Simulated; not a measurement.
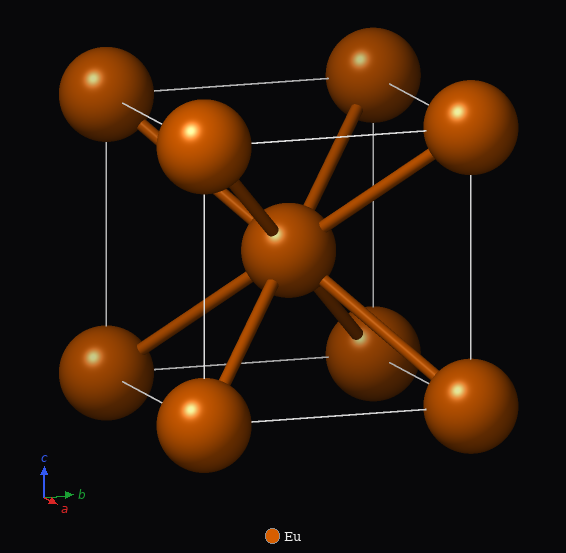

The structure above is drawn in ball-and-stick style and viewed slightly off an axis. The conventional unit cell is drawn as a box.

Bonding distances used: Eu–Eu up to 4.26 Å (cut-off distances).

> How many atoms does the cell contain?

2 (europium), counting shared atoms by their share.

> Which Bravais lattice does it have?

Body-centred cubic.

> Name the structure type.

Body-centred cubic (W type).

> Describe the environment of the Eu atoms.

Eight Eu in a cubic arrangement.

Starting structure: the standard structure of this element. The cell was then set to another volume. The program was used for an electronic-structure calculation on it.

A run of the PBE single point with spin-orbit coupling behind this took 1.9 min of wall time on 4 threads (processor not recorded). The program was a development build.
